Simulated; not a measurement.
# EuF2: what the fields show

Input file:

```
crystal:
  lattice:
    - [0.0, 2.9388882645, 2.9388882645]
    - [2.9388882645, 0.0, 2.9388882645]
    - [2.9388882645, 2.9388882645, 0.0]
  atoms:
    - { symbol: Eu, position: [0.0, 0.0, 0.0], spin: 7.0 }
    - { symbol: F, position: [0.25, 0.25, 0.25] }
    - { symbol: F, position: [0.75, 0.75, 0.75] }
basis:
  ecutwfc: 500
  ecutrho_ratio: 4
kpoints:
  mp_grid: { grid: [10, 10, 10] }
hamiltonian:
  xc: r2scan
scf:
  occupations: { method: gaussian, width: 0.05 }
output:
  forces: true
  stress: true
  eigenvalues: true
  populations: true
  hubbard: { sites: [{ species: Eu, l: f }] }
  write_density: true
  write_potential: true
  elf: true
  volumetric_format: npy
magnetization:
  spin_polarized: true
```

Command:

```sh
dft run input.yaml --threads 2 --pin off --max-ram 2662MiB --backend cpu --events-out ev --progress --plain --runs-dir out
```

Below, planes, directions and counts refer to the conventional cell (a = 5.88 Å, b = 5.88 Å, c = 5.88 Å, α = 90.00°, β = 90.00°, γ = 90.00°).

Space group Fm-3m; started from the fluorite prototype; computed pressure about −3 GPa in this cell; no Hubbard U on the f states and no spin–orbit coupling; spin-polarised.

All numbers below come from an electronic-structure code, DFT r2SCAN, scalar-relativistic, plane waves, PAW.

The density is the valence pseudo-density of a PAW calculation; it isn't the true density close to the nuclei.

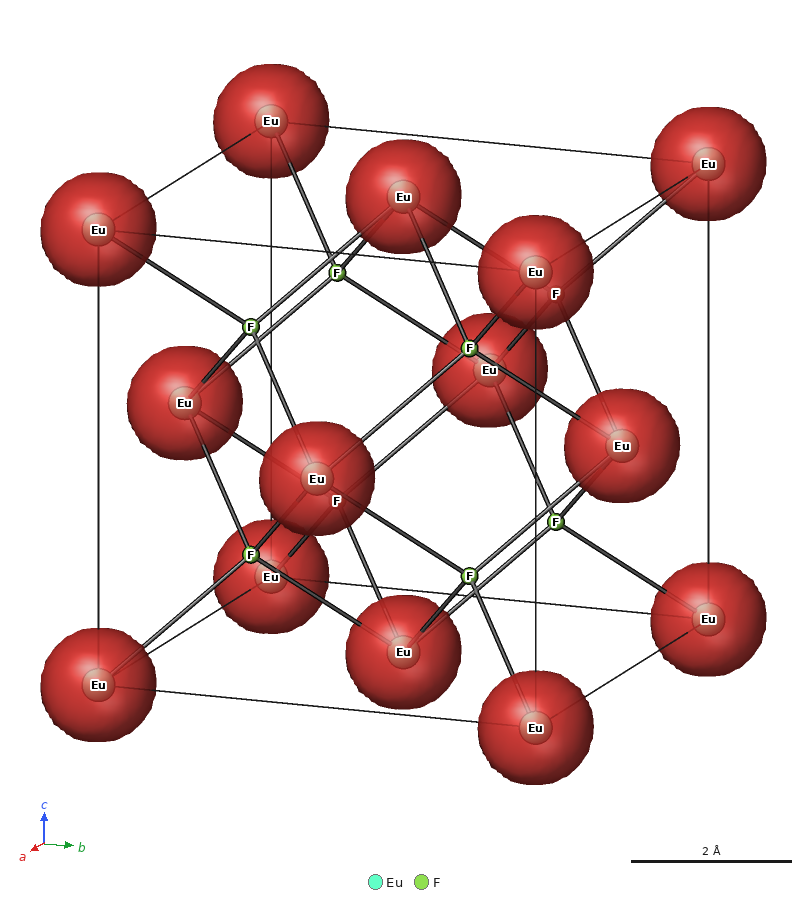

Figure 1. Isosurface of the magnetisation density (up minus down) at +0.8 e/Å³ (red), seen slightly off an axis. Sticks mark near contacts.

Q: Where is the spin, and how is it ordered?

A: The largest spin moments sit on Eu: +6.8 μB (×4) in one cell of 12 atoms: parallel main moments, as the calculation's own cell holds one site of this kind. The cell of the calculation (3 atoms) carries 7.0 μB of net spin moment.

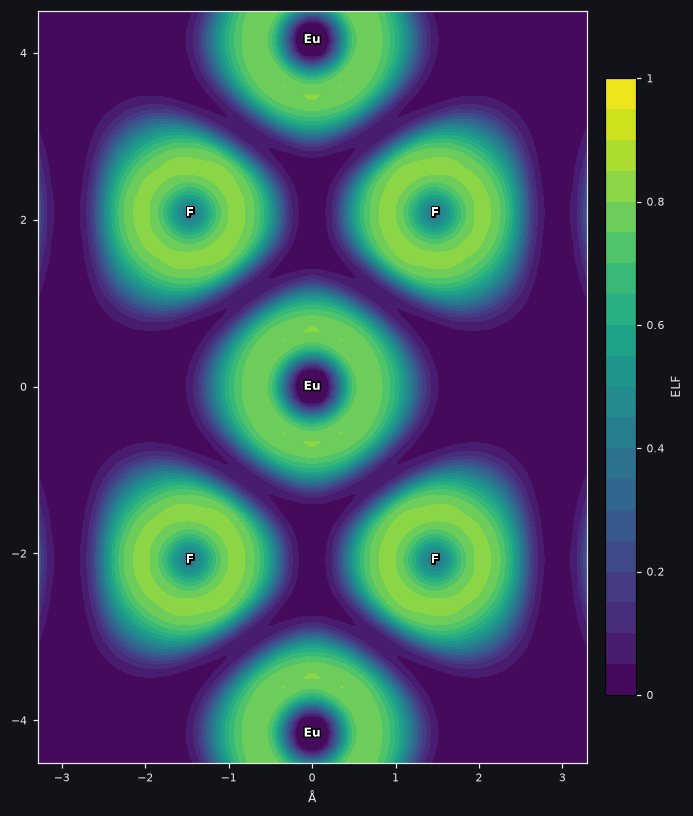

Figure 2. Electron localisation function on the (110) plane of the conventional cell.

Q: What does the map show?

A:
- Atoms in the plane: Eu and F.
- Eu–F (2.55 Å): the ELF is about 0.10 at the midpoint: no localised pair shows between them.
- The features right at Eu lie inside the PAW spheres, where the map follows smoothed inner orbitals and isn't to be read closely.

Time and hardware: the r2SCAN single point behind this (3 atoms in its input) took 12 s of wall time on 2 threads of AMD EPYC 7R43 (Zen 3), with a peak memory of 0.63 GiB. The host was shared, so the time is rough. The program was a development build.
